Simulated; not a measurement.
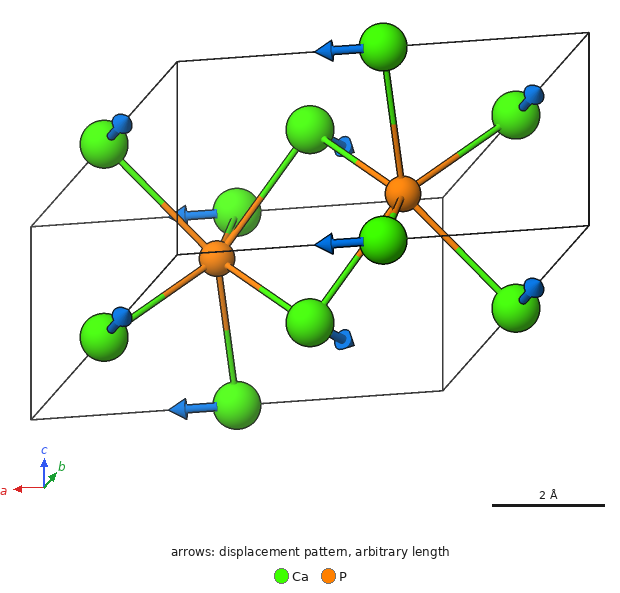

The lowest optical mode of solid Ca$_{3}$P$_{2}$ (a generated structure), space group P6/mmm (No. 191), at the zone centre. Displacements are drawn as blue arrows; their common scale and sign are arbitrary. Style: ball-and-stick. Shown: the cell of the calculation, from a free direction.

Computed with an electronic-structure code, DFT PBE, scalar-relativistic, plane waves, PAW. Settings: plane-wave cutoff 420 eV; k-point mesh 6 × 6 × 10; occupations fermi dirac; smearing width 0.15 eV; no spin polarisation.

The frequencies depend somewhat on the k-mesh and the smearing.

**Is the structure stable against all modes at this point?**

Yes: this softest mode has a real frequency, and so have all others here. That speaks for this wave vector alone: the rest of the zone isn't judged here. This is the B₁u mode at 52 cm⁻¹, the lowest optical level, silent by symmetry (neither infrared- nor Raman-active). The P atoms stay at rest; atoms of one kind move against one another, with no net shift of their sublattice; the Ca–P bond lengths don't change to first order, so for these it is a bending, tilting or sliding motion.

Run time: the PBE phonon run behind this took 6 min of wall time on one thread of Arm Neoverse V2, with a peak memory of 1.6 GiB. Command: `dft run input.yaml --threads 1 --pin off --max-ram 2560MiB --backend cpu --events-out ev --progress --plain --runs-dir out`. The host was shared with other jobs. The program was a development build.
